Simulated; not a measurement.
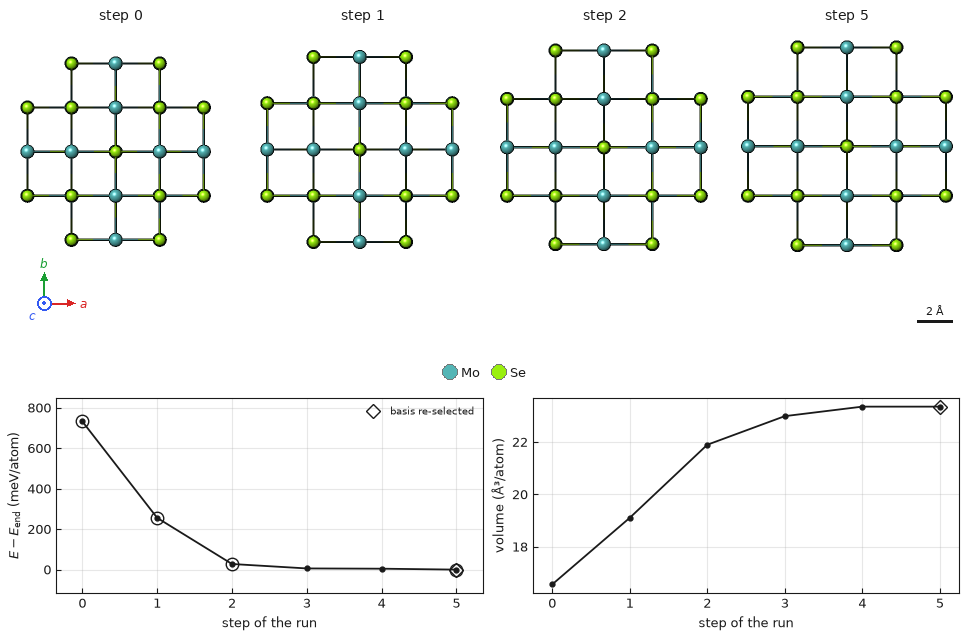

Frames of a relaxation of solid MoSe (built on the rock salt type) (coarse preliminary run), marked on the history of the run. The picture is a ball-and-stick view of the conventional cell (4 times the calculation's cell), seen along the c axis. Lengths and directions refer to the drawn axes.

Method: DFT PBE+U, scalar-relativistic, plane waves, PAW.

Input file:
```yaml
crystal:
  lattice:
    - [0.0, 2.549035364, 2.549035364]
    - [2.549035364, 0.0, 2.549035364]
    - [2.549035364, 2.549035364, 0.0]
  atoms:
    - { symbol: Mo, position: [0.0, 0.0, 0.0], spin: 2.79 }
    - { symbol: Se, position: [0.5, 0.5, 0.5] }
basis:
  ecutwfc: 420
kpoints:
  mp_grid: { grid: [6, 6, 6] }
hamiltonian:
  xc: pbe
  hubbard: { sites: [{ species: Mo, l: d, u_eff: 4.38 }] }
scf:
  occupations: { method: gaussian, width: 0.1 }
output:
  forces: true
  stress: true
  eigenvalues: true
  populations: true
magnetization:
  spin_polarized: true
relax:
  adjacent_minimum: "off"
  f_tol: 0.05
  max_steps: 80
  cell: { stress_tol: 0.5 }
```

Run as
```bash
dft run input.yaml --threads 1 --pin off --max-ram 2560MiB --backend cpu --events-out ev --progress --plain --runs-dir out
```

> Describe the path.

The energy falls by 732 meV per atom in 4 accepted moves (5 points after the start). All forces vanish by symmetry, so only the cell relaxes. The pressure goes from 40.43 to 0.42 GPa. The SCF was repeated once at an unchanged geometry on a basis and grid sized afresh for the cell, which shifted the energy by 4.6 meV per atom at most. The atoms keep their places relative to the cell (all moves are under 0.005 Å). The volume changes by +41.0 %, with a = b = c 5.098 → 5.716 Å (+12.1 %). Some distances before and after: Mo1–Se2 2.549 → 2.858 Å. The space group stays Fm-3m (No. 225). The run took 30 s on 1 thread of Intel(R) Xeon(R) Processor @ 2.50GHz (Skylake/Cascade Lake) (shared host), peak memory 0.4 GiB. Energy changes below include the shifts from bases selected anew. From step 0 to 1: volume +15.3 %, energy −476 meV per atom. From step 1 to 2: volume +14.6 %, energy −228 meV per atom. From step 2 to 5: volume +6.6 %, energy −27.8 meV per atom.

```
step  E − E(0), meV/atom  pressure, GPa  volume, Å³/atom                      note
   0                0.00          40.43           16.563                          
   1             -476.44          22.22           19.105                          
   2             -704.39           5.46           21.895                          
   3             -726.33           1.19           22.988                          
   4             -727.59          -0.01           23.350                          
   5             -732.20           0.42           23.350  same geometry, new basis
```
